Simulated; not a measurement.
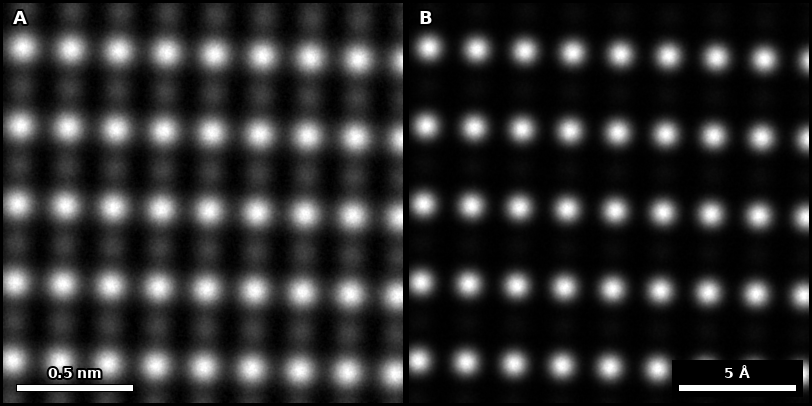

Two simulated images of the same area of ThP (Fm-3m, No. 225) along [211], with a probe of 0.86 Å. One is incoherent Z contrast (Z^1.8 per atom), the other the projected potential of neutral atoms blurred by the probe (iDPC-like, thin sample). Brightness is counted from the darkest point of the image. Shot noise was added. Atomic positions: a calculation's starting geometry.

Q: Which panel is which, and how can one tell?

B is the Z-contrast image and A the potential image. The columns of 1 P per repeat reach about 4 % of the brightest peak (1 Th) in B but about 24 % in A, mainly since the potential grows much more slowly with atomic number. The P columns show clearly in A alone.

Timing: the r2SCAN single point behind this (2 atoms in its input) took 9.6 s of wall time on 2 threads (processor not recorded). The program was a development build.
